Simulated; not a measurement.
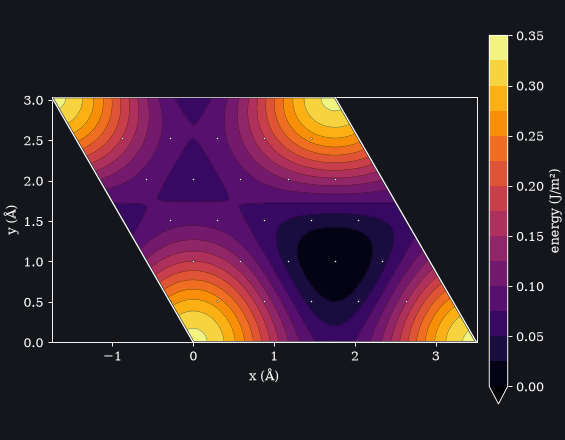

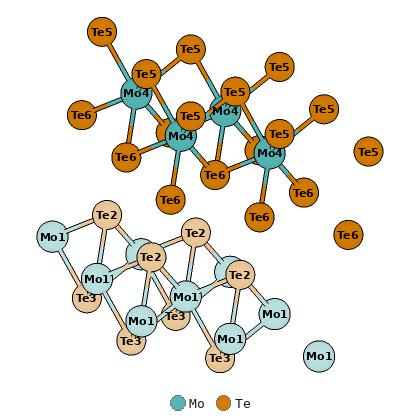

Energy landscape of a bilayer of two Te₂Mo sheets of the 1H type, the upper one turned by 180 degrees about the normal (6 atoms in the cell). 
- The upper layer of a bilayer is slid over the lower one; relaxed at each slide: nothing; the origin of the map has Te6 above Te2; the distance between the facing planes is held at 3.48 Å.
- Places are given modulo a cell vector. The map is drawn in real space over the plane of the slide.
- Grid: 6 × 6 points; 10 points were computed and 26 follow by symmetry.
- Energies are in J/m², from the lowest grid point.
- At a held distance the lowest stacking need not be the one that binds best once the distance relaxes.
- Theory: DFT PBE+D3(BJ), scalar-relativistic, plane waves, PAW. Settings: cutoff 420 eV, k-mesh 9×9×1, gaussian smearing 0.05 eV, no spin polarisation.

Drawn: filled contours, dots at the grid points, the outline of one cell of the plane. Between grid points the surface is interpolated. The second picture is the structure at the lowest point; the lower layer is drawn fainter.

**Summarise what can be read from the map.**

The lowest grid point is at (4/6, 2/6) of the cell vectors. The highest grid point, (0/6, 0/6) of the cell vectors, lies 0.332 J/m² above the lowest. Facing atoms of the upper layer at the lowest point: Te above Mo of a deeper plane, the Mo behind them above Te; at the highest: Te above Te.

Time for the 10 points that were run: 9.9 min on 1 thread of Arm Neoverse V1, with other jobs on the host.

PAW datasets: the set soft_1.
